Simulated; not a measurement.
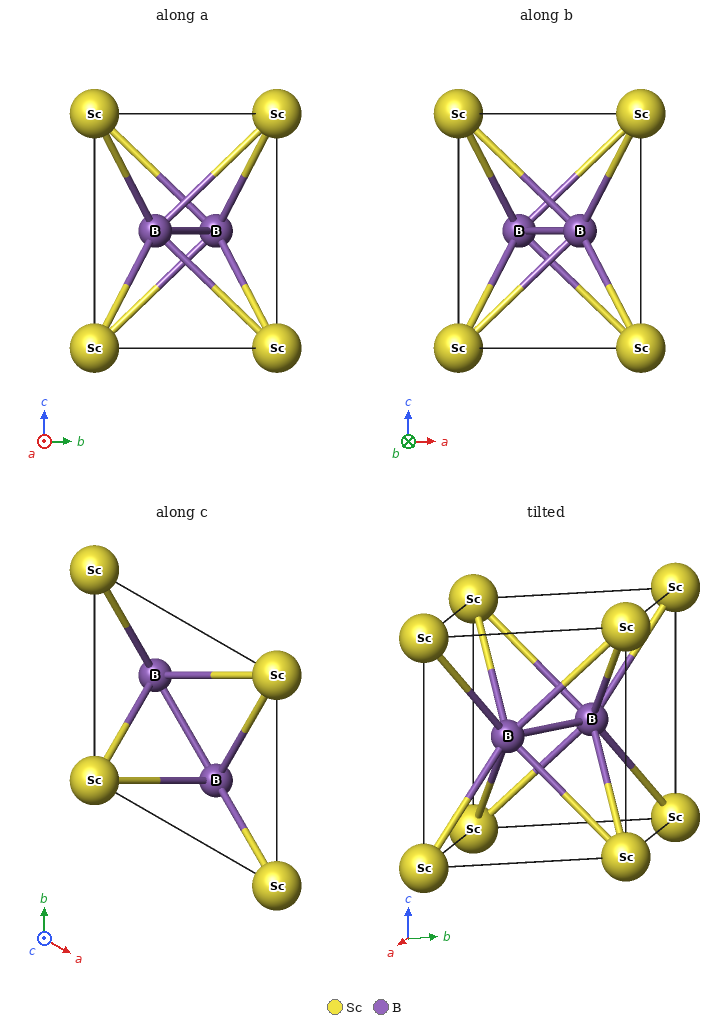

We look at a ball-and-stick model of the crystal along the a axis, along the b axis, along the c axis and slightly off an axis. Atoms at the boundary of the conventional unit cell (the box) are drawn once for each face, edge or corner they touch.

Lattice parameters: a = 3.127 Å, b = 3.127 Å, c = 3.481 Å, α = 90.00°, β = 90.00°, γ = 120.00°.

**Transcribe the picture into a table of Wyckoff sites.**

Space group P6/mmm (No. 191).
| atom | site | x | y | z |
| --- | --- | --- | --- | --- |
| Sc | 1a | 0.0000 | 0.0000 | 0.0000 |
| B | 2d | 0.3333 | 0.6667 | 0.5000 |

The starting point was a structure type known for this compound. Earlier steps of the study, as a rule a relaxation of our own, may have changed the cell and positions, so they can lie some per cent off the listed ones. The program was used for an electronic-structure calculation on it.

Time and hardware: the PBEsol phonon run behind this took 4.1 min of wall time on 4 threads of Arm Neoverse V1, with a peak memory of 4.2 GiB. The host was shared with other jobs. The program was a development build.
